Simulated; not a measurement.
Pt: geometry relaxation

- system: Pt (Im-3m, 1 atom in the cell)
- method: DFT, PBE, all-electron LAPW, Dirac equation with spin-orbit coupling

It belongs to a series of runs on one base structure; here: bcc relaxed, LAPW. Figures and captions count atoms from 1; the log counts them from 0 in places.

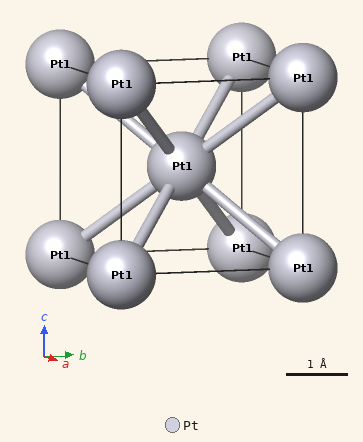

Figure 1. The input geometry (ball-and-stick view of the cell 2 times as large as that of the calculation, set on its symmetry axes, seen slightly off an axis; atoms are numbered from 1 in the order of the input). Near neighbours in the crystal (not all of them lie inside the picture): Pt has 8 Pt at 2.74 Å.

## Key numbers

```csv
quantity,value
outcome,converged
space group (tolerance 0.01 Å),Im-3m (229)
electrons in bands,42
free energy,−501863.7306 eV
Fermi energy,27.013 eV
net moment of the cell,0.00 μB
integrated absolute moment,0.00 μB
pressure,−0.03 GPa
final volume,15.85 Å³
largest force (length of the vector) at the end,under 0.001 eV/Å
final cell,"a = 2.741 Å, b = 2.741 Å, c = 2.741 Å, α = 109.47°, β = 109.47°, γ = 109.47°"
hardware,"2 threads of AMD EPYC (Zen 3), 64 GiB of memory available, shared host"
wall time,4.2 min (CPU time 8.2 min)
peak memory,0.97 GiB
```

## Input
```yaml
crystal:
  lattice:
    - [-1.5823661823, 1.5823661823, 1.5823661823]
    - [1.5823661823, -1.5823661823, 1.5823661823]
    - [1.5823661823, 1.5823661823, -1.5823661823]
  atoms:
    - { symbol: Pt, position: [0.0, 0.0, 0.0] }
kpoints:
  mp_grid: { grid: [18, 18, 18] }
scf:
  occupations: { method: fermi_dirac, width: 0.05 }
hamiltonian:
  xc: pbe
  pseudopotentials: { kind: all_electron, lapw: { basis_error: 0.0005 } }
output:
  forces: true
  stress: true
  eigenvalues: true
  populations: true
relax:
  f_tol: 0.005
  max_steps: 25
  cell: {}
magnetization:
  noncollinear: true
  spin_orbit: true
```

Run as:
```bash
dft run input.yaml --threads 2 --pin off --max-ram 5120MiB --backend cpu --events-out ev --progress --plain --runs-dir out
```

## Log
```
The last accepted step is kept in [file] (removed where the run ends without a failure and the disk answers)
Pt: projections on atomic orbitals take those of the free atom 1s2 2s2 2p6 3s2 3p6 3d10 4s2 4p6 4d10 4f14 5s2 5p6 5d9 6s1, of charge +0.00 (hamiltonian.pseudopotentials.projection_atoms)
LAPW: plane waves up to 9.178 Å⁻¹, error target 5.0e-4 eV per atom; Dirac's equation on spinors; Pt in spheres of 1.329 Å, 42 of its electrons in bands (how accurate: hamiltonian.pseudopotentials.lapw.basis_error, Limitations)
Engine: dft, x86_64-unknown-linux-gnu
Pseudopotentials: kind: all_electron
Pseudopotential: Pt, LAPW, valence charge 42, lapw/all_electron/dirac/gaussian/Pt, Dirac's equation, gaussian nucleus
Functional definition: PBE
  parameter kappa = 0.804
  parameter beta = 0.06672455060314922
  exchange = pbe_x(kappa = kappa, mu = beta*pi^2/3)
  correlation = pbe_c(beta = beta)
non-collinear run that drives no moment, with spin-orbit: no starting moment large enough to seed its density (crystal.atoms[].spin), no starting occupations that ask for one, no magnetisation constraint and no magnetic field, so the semilocal B_xc is pinned to zero
Crystal: 1 atoms, lattice volume = 15.848 Å³
Basis set: ecut = 320.90887646332254 eV, 201 PW (Γ), exchange–correlation at level 2
Bands: 52, of which v1, the nominal top of the filled ones, is band 42 counted from 1 (41 counted from 0)
Symmetry: 48 space group operations + 48 with time reversal
Magnetic group: BNS 229.141 (UNI 1643), of the structure as read, at distance tolerance 2.5e-5 Å
k-points: 195 of 5832
Non-local potential: Pt, projectors of the file, none
Initial density: superposition of atomic densities (chi_scale 0.1, normalization cell)
Initial wavefunctions: plane waves of lowest kinetic energy (no species holds an atomic orbital)
Functional: x = pbe(κ = 0.804, μ = 0.2195149727645171), c = pbe(β = 0.06672455060314922)
iter 1 solved again at ethr=3.76e-4 eV; its pass at ethr=1.00e-1 eV (dr2=1.58e-1 eV) is discarded
SCF iter   1: F=—  HF=-501864.059891 eV  |F-HF|=—  |Δ(HF+E_count)|=         —  Δρ=3.85e-2  dr2=1.58e-1  dr2_m=0.00e0 (ungated)  ethr=3.76e-4  |M|=0.00e0 ∫|m|=0.00e0 μB  β_m=0.30  ⟨swp⟩=2.9  Hψ=62792  notcnv=0
preconditioner: auto → Kerker (q_TF=auto, 3.209 Å⁻¹)  [metal: Δε(μ)=0.004 eV  Ē_g=15.435 eV  σ=0.050 eV  W_gap=0.02  n_scr=12 (ndim 8)  ℏωp=29.5 eV  f_vac=0.000  D(μ)=0.92/eV (n_scr^D=12)]
spin=Noncollinear: Kerker preconditioning applied to the charge; magnetization (m_x, m_y, m_z) channels mix plain (no charge-response kernel on spin).
SCF iter   2: F=—  HF=-501863.785763 eV  |F-HF|=—  |Δ(HF+E_count)|=   2.74e-1  Δρ=2.22e-2  dr2=5.84e-2  dr2_m=0.00e0 (ungated)  ethr=3.76e-4  |M|=0.00e0 ∫|m|=0.00e0 μB  β_m=0.39  ⟨swp⟩=2.0  Hψ=31005  notcnv=0
SCF iter   3: F=—  HF=-501863.732501 eV  |F-HF|=—  |Δ(HF+E_count)|=   5.33e-2  Δρ=1.09e-2  dr2=1.73e-2  dr2_m=0.00e0 (ungated)  ethr=1.39e-4  |M|=0.00e0 ∫|m|=0.00e0 μB  β_m=0.51  ⟨swp⟩=2.0  Hψ=30704  notcnv=0
SCF iter   4: F=—  HF=-501863.729784 eV  |F-HF|=—  |Δ(HF+E_count)|=         —  Δρ=5.79e-3  dr2=5.67e-3  dr2_m=0.00e0 (ungated)  ethr=4.13e-5  |M|=0.00e0 ∫|m|=0.00e0 μB  β_m=0.69  ⟨swp⟩=2.0  Hψ=29121  notcnv=0
the basis was enlarged: its passes take 3.1 MiB over the memory plan, 2 of 2 planned eigensolver slots
SCF iter   5: F=—  HF=-501863.730371 eV  |F-HF|=—  |Δ(HF+E_count)|=   5.87e-4  Δρ=2.18e-3  dr2=8.42e-4  dr2_m=0.00e0 (ungated)  ethr=1.35e-5  |M|=0.00e0 ∫|m|=0.00e0 μB  β_m=0.84  ⟨swp⟩=2.0  Hψ=28990  notcnv=0
iter 6 solved again at ethr=2.20e-8 eV; its pass at ethr=2.01e-6 eV (dr2=9.25e-6 eV) is discarded
SCF iter   6: F=—  HF=-501863.730556 eV  |F-HF|=—  |Δ(HF+E_count)|=   1.85e-4  Δρ=3.43e-4  dr2=9.25e-6  dr2_m=0.00e0 (ungated)  ethr=2.20e-8  |M|=0.00e0 ∫|m|=0.00e0 μB  β_m=0.92  ⟨swp⟩=2.0  Hψ=49690  notcnv=0
SCF iter   7: F=—  HF=-501863.730559 eV  |F-HF|=—  |Δ(HF+E_count)|=   2.63e-6  Δρ=7.17e-5  dr2=4.19e-7  dr2_m=0.00e0 (ungated)  ethr=2.20e-8  |M|=0.00e0 ∫|m|=0.00e0 μB  β_m=0.96  ⟨swp⟩=2.0  Hψ=29135  notcnv=0
SCF iter   8: F=-501863.730559 eV  HF=-501863.730559 eV  |F-HF|=3.84e-9  |Δ(HF+E_count)|=   8.76e-8  Δρ=8.08e-6  dr2=4.67e-9  dr2_m=0.00e0 (ungated)  ethr=9.96e-10  |M|=0.00e0 ∫|m|=0.00e0 μB  ⟨swp⟩=2.9  Hψ=29698  notcnv=0
SCF 1 converged in 8 iterations: F = -501863.730559 eV  dr2 = 4.67e-9
relax step   1: F+E_penalty+E_count = -501863.73055892 eV  Δ(F+E_penalty+E_count) = +0.000e0 eV  max|allowed force component| = 0.000e0 eV/Å  Δτ_max = 0.0000 Å  P = -0.033 GPa  Ω = 15.848 Å³  (8 SCF iters, accepted)
Initial density: handed on by an earlier stage of this run
Initial wavefunctions: those handed on with the density
iter 1 solved again at ethr=1.07e-11 eV; its pass at ethr=1.00e-1 eV (dr2=4.50e-9 eV) is discarded
SCF iter   1: F=—  HF=-501863.730559 eV  |F-HF|=—  |Δ(HF+E_count)|=         —  Δρ=6.71e-6  dr2=3.77e-9  dr2_m=0.00e0 (ungated)  ethr=1.21e-11 (applied; sched 1.07e-11)  |M|=0.00e0 ∫|m|=0.00e0 μB  β_m=0.30  ⟨swp⟩=7.1  Hψ=66434  notcnv=0  reapply=110
preconditioner: auto → Kerker (q_TF=auto, 3.209 Å⁻¹)  [metal: Δε(μ)=0.028 eV  Ē_g=15.729 eV  σ=0.050 eV  W_gap=0.14  n_scr=12 (ndim 8)  ℏωp=29.5 eV  f_vac=0.000  D(μ)=0.95/eV (n_scr^D=12)]
spin=Noncollinear: Kerker preconditioning applied to the charge; magnetization (m_x, m_y, m_z) channels mix plain (no charge-response kernel on spin).
SCF iter   2: F=-501863.730559 eV  HF=-501863.730559 eV  |F-HF|=7.57e-10  |Δ(HF+E_count)|=   2.68e-9  Δρ=5.21e-6  dr2=2.06e-9  dr2_m=0.00e0 (ungated)  ethr=9.58e-12 (applied; sched 8.97e-12)  |M|=0.00e0 ∫|m|=0.00e0 μB  ⟨swp⟩=2.0  Hψ=29135  notcnv=0
SCF 2 converged in 2 iterations: F = -501863.730559 eV  dr2 = 2.06e-9
relax step   2: F+E_penalty+E_count = -501863.73055892 eV  Δ(F+E_penalty+E_count) = -2.852e-9 eV  max|allowed force component| = 0.000e0 eV/Å  Δτ_max = 0.0000 Å  P = -0.033 GPa  Ω = 15.848 Å³  stress off target by 3.33e-2 GPa  SCF on the basis re-selected at this cell (its energy is not comparable with the rows above)  (2 SCF iters)
```

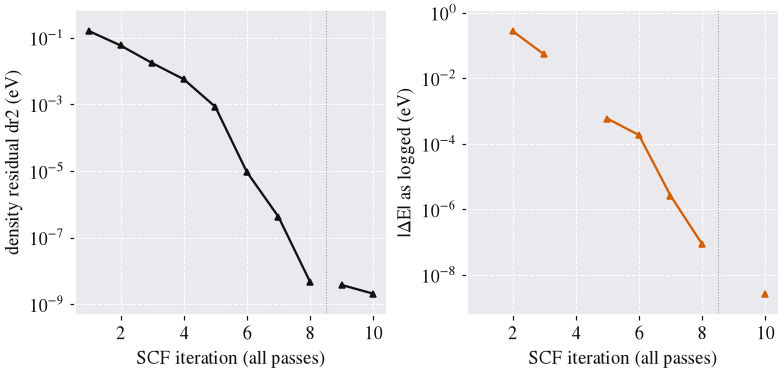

Figure 2. Convergence of the self-consistent field: density residual dr2 and size of the energy change against the SCF iteration. The dotted lines part the SCF passes of the relaxation: geometry steps, rejected trials and re-solves on a re-selected basis. The passes take 8 and 2 iterations.

```
basis re-selected at this cell: Δ(F+E_penalty+E_count) = -2.852e-9 eV, ΔP = +0.000 GPa vs the last step (what re-selecting the basis moved, after the strain that the cell walked since its last selection, with what the two solves' SCF thresholds leave and, on support functions, any second-order correction that the steps lacked; it is no measure of the basis error at this ecutwfc). This SCF's stress stands 3.33e-2 GPa from its target on what of the cell is left free (relax.cell.stress_tol is 5.00e-2 GPa) and its largest allowed force component is 0.00e0 eV/Å (relax.f_tol is 5.00e-3 eV/Å): within both
SCF converged after 2 iterations
Magnetization: |M| = 0.0000 μB,  M = (+0.0000, +0.0000, +0.0000) μB
Absolute magnetization: 0.0000 μB (∫|m|)
  site 0: m = (+0.0000, +0.0000, +0.0000) μB, |m| = 0.0000 μB  (R = 1.33 Å)
Free energy (F): -501863.730559 eV
Harris-Foulkes:  -501863.730559 eV  (|F-HF|=7.57e-10)
Internal energy: -501863.722652 eV  (E = F + TS)
E sigma→0 (E₀):  -501863.726605 eV
Entropy (-TS):   -0.007907 eV (-7.907 meV/atom)
Fermi energy:    27.013110 eV
--- Per-component energies (eV) ---
  E_band       = -3368.041068
  E_kinetic    = 573840.934874
  E_xc         = -9722.617316
  E_electrostatic = -1065982.040210  (all electrons and nuclei)
  E_smearing   = -0.007907  (= −TS)
  E_closure    = 0.000000  (closes the sum)
  E_atoms      = -501857.418337  (free atoms, spherical and without spin; not in F)
  Σ components = -501863.730559   (vs F -501863.730559, Δ=0.00e0)
  Basis errors (estimates in eV, not in F): energy 1.4e-4 per atom: plane waves 1.3e-4 (6.9e-5 summed), levels above the bands 1.8e-165, relativity 4.9e-8, radial functions 1.2e-5, core shells 5.1e-7; eigenvalues (radial functions only) 6.2e-7; not estimated: angular momenta, meshes, grids; target (lapw.basis_error) 5.0e-4; muffin-tin radii Pt 1.329 Å
--- Forces (eV/Å), atoms counted from 1 ---
  atom   1  Pt    -0.00000000    -0.00000000     0.00000000
  max |Σ_I F_I| component: 7.54e-26 eV/Å
--- Stress (GPa, compression-positive) ---
       -0.033345      -0.000000      -0.000000
       -0.000000      -0.033345       0.000000
       -0.000000       0.000000      -0.033345
  P = ⅓ Tr σ = -0.0333 GPa (-0.333 kbar)
--- Band table (eV; the first three rows and the last of 195) ---
  k-point 0: bands = ["-285.6402", "-285.6402", "-285.6402", "-285.6402", "-268.8326", "-268.8326", "-268.7970", "-268.7970", "-268.7970", "-268.7970", "-70.9732", "-70.9732", "-41.3044", "-41.3044", "-41.2660", "-41.2660", "-41.2660", "-41.2660", "-37.8559", "-37.8559", "-37.8221", "-37.8221", "-37.8221", "-37.8221", "-37.7993", "-37.7993", "-36.2013", "-36.2013", "-21.1038", "-21.1038", "-21.1038", "-21.1038", "17.4494", "17.4494", "23.0166", "23.0166", "23.0166", "23.0166", "23.9801", "23.9801", "26.0922", "26.0922", "26.0922", "26.0922", "43.9646", "43.9646", "43.9733", "43.9733", "43.9733", "43.9733", "51.3279", "51.3279"]
  k-point 1: bands = ["-285.6402", "-285.6402", "-285.6402", "-285.6402", "-268.8326", "-268.8326", "-268.7970", "-268.7970", "-268.7970", "-268.7970", "-70.9723", "-70.9723", "-41.3044", "-41.3044", "-41.2661", "-41.2661", "-41.2660", "-41.2660", "-37.8559", "-37.8559", "-37.8221", "-37.8221", "-37.8221", "-37.8221", "-37.7993", "-37.7993", "-36.2041", "-36.2041", "-21.1159", "-21.1159", "-21.1062", "-21.1062", "17.5748", "17.5748", "23.0008", "23.0008", "23.0568", "23.0568", "24.0029", "24.0029", "26.0268", "26.0268", "26.0997", "26.0997", "44.0275", "44.0275", "44.0733", "44.0733", "44.1542", "44.1542", "50.4563", "50.4563"]
  k-point 2: bands = ["-285.6402", "-285.6402", "-285.6402", "-285.6402", "-268.8326", "-268.8326", "-268.7970", "-268.7970", "-268.7970", "-268.7970", "-70.9698", "-70.9698", "-41.3045", "-41.3045", "-41.2661", "-41.2661", "-41.2660", "-41.2660", "-37.8560", "-37.8560", "-37.8221", "-37.8221", "-37.8219", "-37.8219", "-37.7995", "-37.7995", "-36.2121", "-36.2121", "-21.1509", "-21.1509", "-21.1134", "-21.1134", "17.9403", "17.9403", "22.9422", "22.9422", "23.1300", "23.1300", "24.1286", "24.1286", "25.8663", "25.8663", "26.1252", "26.1252", "44.0914", "44.0914", "44.2261", "44.2261", "44.6903", "44.6903", "49.0550", "49.0550"]
  k-point 194: bands = ["-285.6402", "-285.6402", "-285.6402", "-285.6402", "-268.8326", "-268.8326", "-268.7970", "-268.7970", "-268.7970", "-268.7970", "-70.9203", "-70.9203", "-41.3055", "-41.3055", "-41.2662", "-41.2662", "-41.2662", "-41.2662", "-37.8585", "-37.8585", "-37.8209", "-37.8209", "-37.8209", "-37.8209", "-37.8021", "-37.8021", "-36.3570", "-36.3570", "-21.4936", "-21.4936", "-21.4936", "-21.4936", "20.7994", "20.7994", "20.7994", "20.7994", "27.1396", "27.1396", "27.1396", "27.1396", "28.1695", "28.1695", "32.7409", "32.7409", "35.3409", "35.3409", "35.3409", "35.3409", "39.6936", "39.6936", "45.8722", "45.8722"]
--- Relaxed structure (1 steps of the walk, 1 accepted, 1 SCFs on fresh bases) ---
  F+E_penalty+E_count = -501863.73055892 eV   max|allowed force component| = 0.000e0 eV/Å   (the final SCF, on the basis selected at the relaxed cell)
  cell:  # Å, volume = 15.8482 Å³
    - [-1.5823661823, 1.5823661823, 1.5823661823]
    - [1.5823661823, -1.5823661823, 1.5823661823]
    - [1.5823661823, 1.5823661823, -1.5823661823]
  atoms:
    - { symbol: Pt, position: [0.0, 0.0, 0.0] }
--- Löwdin populations: 1 site ---
  site symbol       q [e]
     0     Pt     77.7545
  spilling = 0.003148 (of n_electrons = 78.000000)
```

## Trajectory as extended XYZ (Å, eV, eV/Å), 2 frames, from step=1 to step=2
```
1
Lattice="-1.5824 1.5824 1.5824 1.5824 -1.5824 1.5824 1.5824 1.5824 -1.5824" Properties=species:S:1:pos:R:3:forces:R:3 step=1 energy=-501863.73056 pressure_GPa=-0.03
Pt    0.0000    0.0000    0.0000    0.0000   0.0000   0.0000
1
Lattice="-1.5824 1.5824 1.5824 1.5824 -1.5824 1.5824 1.5824 1.5824 -1.5824" Properties=species:S:1:pos:R:3:forces:R:3 step=2 energy=-501863.73056 pressure_GPa=-0.03
Pt    0.0000    0.0000    0.0000    0.0000   0.0000   0.0000
```
